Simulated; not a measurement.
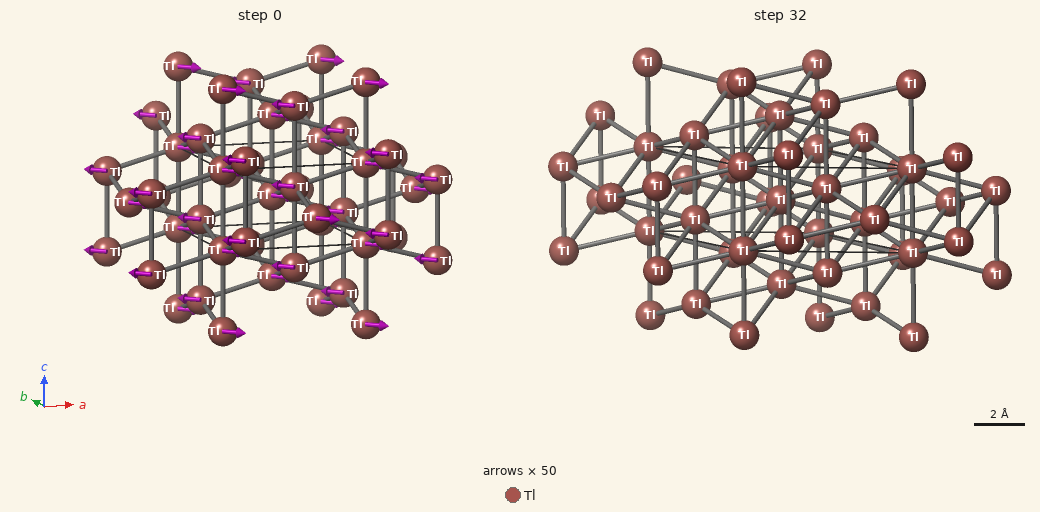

The structure of crystalline Tl (a generated structure, set up in I4_1/amd) before (left) and after (right) a relaxation, at one scale. The purple arrows give the displacements (the part carried along by the change of the cell is left out), 50 times their true length.

The picture is a ball-and-stick view of the conventional cell (2 times the calculation's cell), seen slightly off an axis. Lengths and directions refer to the drawn axes.

Phase: beta-Sn type.

All numbers below come from DFT, revPBE, plane waves (420 eV) with PAW, scalar-relativistic.

Input
```yaml
crystal:
  lattice:
    - [-2.9984756505, 2.9984756505, 1.6371677052]
    - [2.9984756505, -2.9984756505, 1.6371677052]
    - [2.9984756505, 2.9984756505, -1.6371677052]
  atoms:
    - { symbol: Tl, position: [0.0, 0.0, 0.0] }
    - { symbol: Tl, position: [0.75, 0.25, 0.5] }
hamiltonian:
  xc: revpbe
  pseudopotentials:
    kind: paw
    paw:
      Tl: "pseudopotentials/Tl.paw"
basis:
  ecutwfc: 420
  fft_grid_basis: typed
kpoints:
  mp_grid: { grid: [11, 11, 8], shift: [0, 0, 0] }
magnetization:
  spin_polarized: false
scf:
  occupations: { method: fermi_dirac, width: 0.1 }
relax:
  max_steps: 60
  f_tol: 0.01
  cell: {}
```

**Describe what moved and what it gained.**

The largest moves relative to the cell, 0.021 Å, are those of Tl1 and Tl2. Tl2 goes along [−1 1 0]. Cell: a = b 5.997 → 6.788 Å (+13.2 %), c 3.274 → 3.432 Å (+4.8 %), α 90.0° → 91.5°, β 90.0° → 91.5°, γ 90.0° → 122.7°. Volume +12.9 %. Near-neighbour distances that change, for instance: Tl1–Tl1 4.546 → 3.594 Å, Tl1–Tl2 3.108 → 3.514 Å, Tl1–Tl2 (another image) 3.108 → 3.488 Å, Tl1–Tl1 (another image) 3.274 → 3.432 Å. Bond angles that change, for instance: Tl2–Tl1–Tl2 94.0° → 61.5°, Tl2–Tl1–Tl2 94.0° → 124.6°, Tl2–Tl1–Tl2 94.0° → 65.3°. The space group (tolerance 0.01 Å) goes from I4_1/amd (No. 141) to C2/c (No. 15). After 26 accepted moves (32 points after the start) the energy has fallen by 142 meV per atom. The largest force component goes from 0.0031 to 0.00079 eV/Å. The pressure goes from 5.41 to −0.02 GPa. The line search rejected the trial steps at points 9, 15, 26 of the run, counted from 0. At 3 points the geometry stayed and the basis and grid were re-selected for the new cell (energy shift of 9.4 meV per atom at most each time).

The revPBE relaxation behind this (2 atoms in its input) took 3.6 min (wall time) on 2 threads (processor not recorded). The program was a development build.
